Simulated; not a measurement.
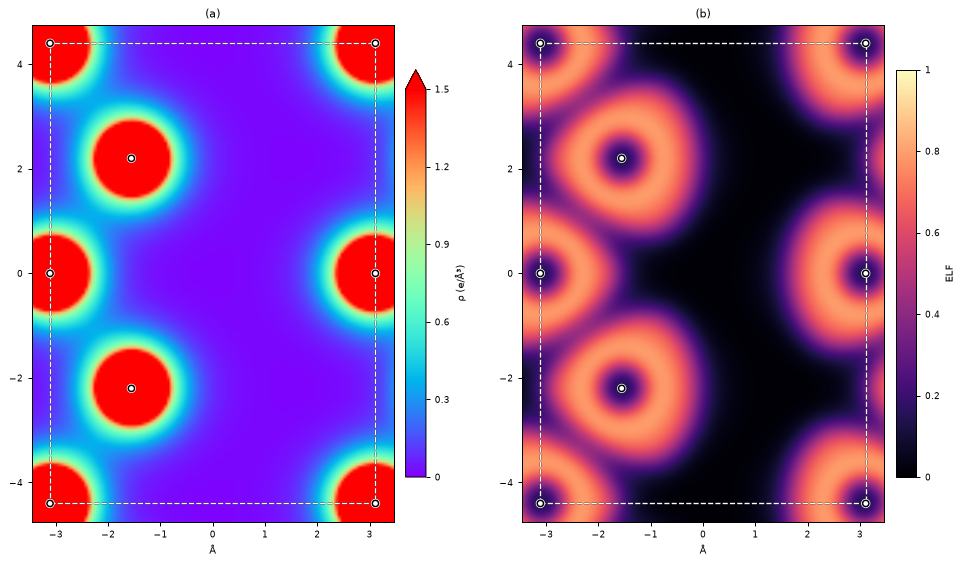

Se. (a) valence pseudo-density; (b) electron localisation function on the (011) plane of the conventional cell. Circles mark the nuclei in the plane (Se).

Space group Fd-3m; set up as Se, diamond; a generated structure, not necessarily the stable one; a base cell at its own volume.

Computed with DFT, PBEsol, plane waves (420 eV) with PAW, scalar-relativistic.

```cif
data_structure
_symmetry_space_group_name_H-M 'P 1'
_symmetry_Int_Tables_number 1
_cell_length_a 6.2240
_cell_length_b 6.2240
_cell_length_c 6.2240
_cell_angle_alpha 90.000
_cell_angle_beta 90.000
_cell_angle_gamma 90.000
_cell_volume 241.10
loop_
_atom_site_label
_atom_site_type_symbol
_atom_site_fract_x
_atom_site_fract_y
_atom_site_fract_z
_atom_site_occupancy
Se1 Se 0.75000 0.25000 0.25000 1
Se2 Se 0.25000 0.75000 0.25000 1
Se3 Se 0.25000 0.25000 0.75000 1
Se4 Se 0.75000 0.75000 0.75000 1
Se5 Se 0.50000 0.00000 0.00000 1
Se6 Se 0.00000 0.50000 0.00000 1
Se7 Se 0.00000 0.00000 0.50000 1
Se8 Se 0.50000 0.50000 0.50000 1
```

What does the map show?

Answer. The plane passes through Se nuclei. Se–Se (2.70 Å): ρ is about 0.36 e/Å³ halfway; the ELF is about 0.45 at the midpoint. Between the atoms the lowest density in this plane is 0.009 e/Å³.

Timing: the PBEsol equation of state behind this (2 atoms in its input) took 2.1 s (wall time) on 2 threads of Arm Neoverse V1. The host was shared, so the time is rough. The program was a development build.
